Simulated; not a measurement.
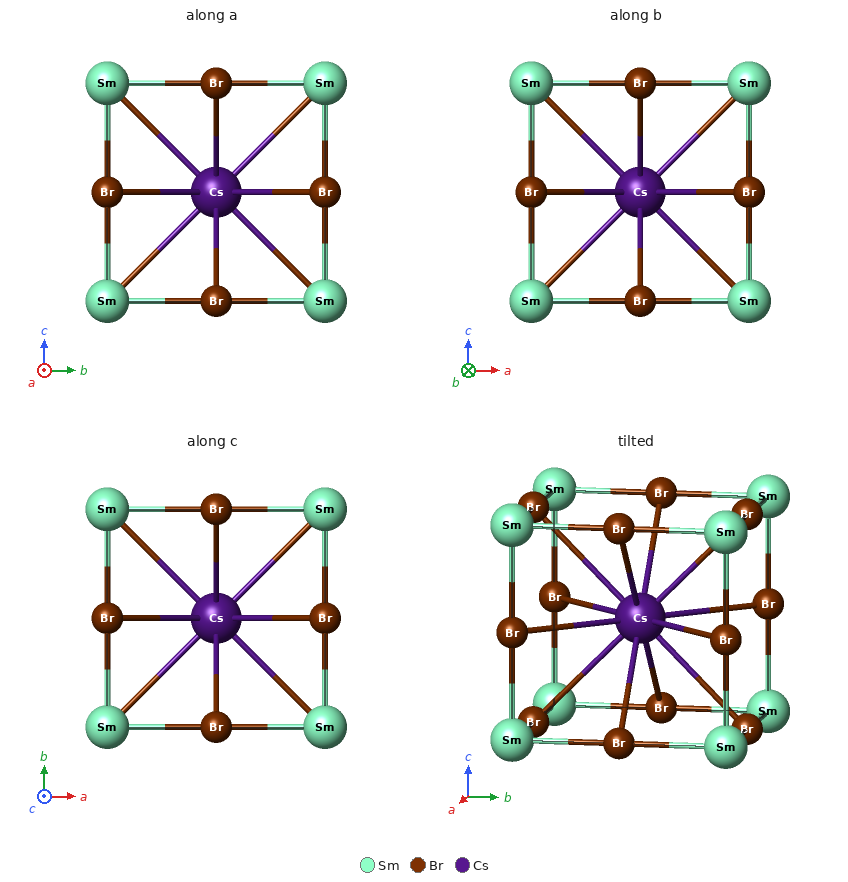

An orthographic ball-and-stick view of the structure, along the a axis, along the b axis, along the c axis and slightly off an axis. The wireframe shows the conventional unit cell.

Lattice parameters: a = 6.218 Å, b = 6.218 Å, c = 6.218 Å, α = 90.00°, β = 90.00°, γ = 90.00°. Put a along x and b in the xy plane.

Q: Give the structure in the form of a POSCAR file.

A:
```
Sm Br Cs
1.0
     6.218    0.000    0.000
     0.000    6.218    0.000
     0.000    0.000    6.218
Sm Br Cs
1 3 1
Direct
  0.0000 0.0000 0.0000
  0.5000 0.0000 0.0000
  0.0000 0.5000 0.0000
  0.0000 0.0000 0.5000
  0.5000 0.5000 0.5000
```

Shown is a generated cell, made by putting these elements into a known structure type (the compound may or may not exist in this form), as it stood before any relaxation. The program was used for an electronic-structure calculation on it.

Cost: the run behind this (5 atoms in its input) took 2.9 min of wall time on one thread (processor not recorded). Launch command: `dft run input.yaml --threads 1 --pin off --max-ram 2560MiB --backend cpu --events-out ev --progress --plain --runs-dir out`. The program was a development build.
